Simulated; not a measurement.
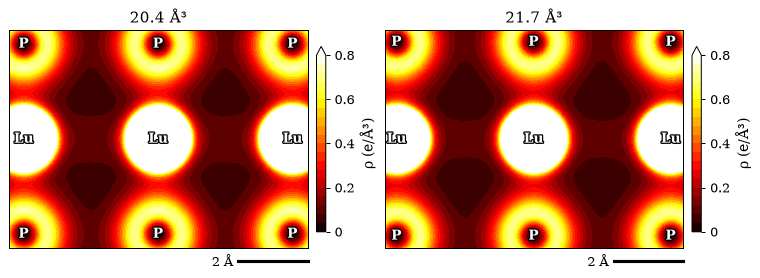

LuP. The valence pseudo-density of cells scaled evenly to different volumes (given per atom above each panel), on the (011̄) plane of each (indices in the axes of the cell below), at one length scale and on one colour scale.

All numbers below come from DFT, PBE, PAW with the program's default frozen-core files, scalar-relativistic.

In a PAW calculation such maps are meaningful between the atoms, not at the nuclei.

The largest cell:

```
Lu P
1.0
     0.00000    2.78982    2.78982
     2.78982    0.00000    2.78982
     2.78982    2.78982    0.00000
Lu P
1 1
Cartesian
  0.0000 0.0000 0.0000
  2.7898 2.7898 2.7898
```

| volume (Å³/atom) | Lu–P contact in the plane (Å) | ρ at its midpoint (e/Å³) | pressure (GPa) | 
| --- | --- | --- | --- |
| 20.45 | 2.735 | 0.303 | 2.8 | 
| 21.08 | 2.762 | ? | ? | 
| 21.71 | 2.790 | 0.279 | −2.5 | 

What values belong in the row with question marks?

Answer. Over the known rows ln ρ falls by 1.50 per Å of Lu–P distance (the line through the two), which gives 0.291 e/Å³ at 2.762 Å; the calculation gives 0.291 e/Å³. For the pressure, a straight line in volume between the neighbouring rows gives 0.2 GPa; the calculation gives 0.0.

Time and hardware: 3 timed runs behind this (inputs of 2 atoms) took 3.8 to 13 s of wall time each, on one thread of AMD EPYC 9R14 (Zen 4). Launch command: `dft run input.yaml --threads 1 --pin off --max-ram 2048MiB --backend cpu --events-out ev --progress --plain --runs-dir out`. The hosts were shared, so the times are rough. The program was a development build.
